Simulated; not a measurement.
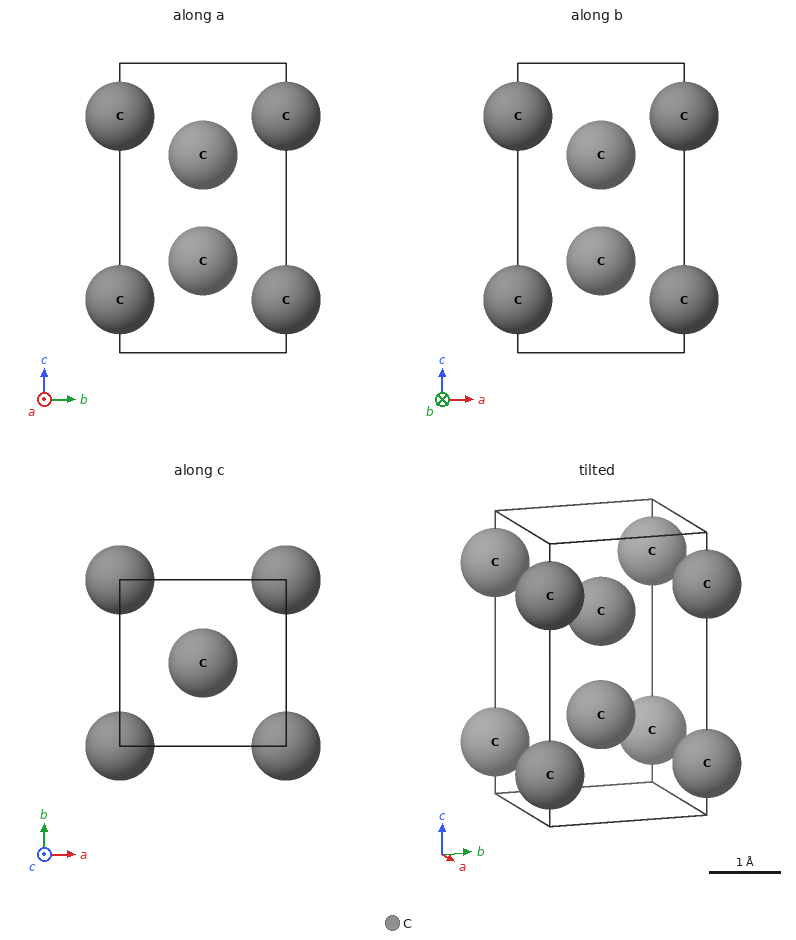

View along the a axis, along the b axis, along the c axis and slightly off an axis, drawn as a spheres-only model. The conventional unit cell is outlined; an atom on or near a face, edge or corner is repeated at each equivalent position.

Lattice parameters: a = 2.363 Å, b = 2.363 Å, c = 4.111 Å, α = 90.00°, β = 90.00°, γ = 90.00°. Put a along x and b in the xy plane.

> Put the structure into a POSCAR file, with free fractional coordinates to two decimals.

```
C
1.0
     2.363    0.000    0.000
     0.000    2.363    0.000
     0.000    0.000    4.111
C
4
Direct
  0.50 0.50 0.32
  0.00 0.00 0.18
  0.00 0.00 0.82
  0.50 0.50 0.68
```

The starting point was a structure type filled with this element by a generator (whether the element takes this form wasn't checked). Earlier steps of the study may have refined or changed the cell and positions. It was run through an electronic-structure code as a DFT input.

The PBE single point behind this (2 atoms in its input) took 3.6 s of wall time on one thread of Arm Neoverse V1, with a peak memory of 0.24 GiB. The host was shared, and the program was a development build.
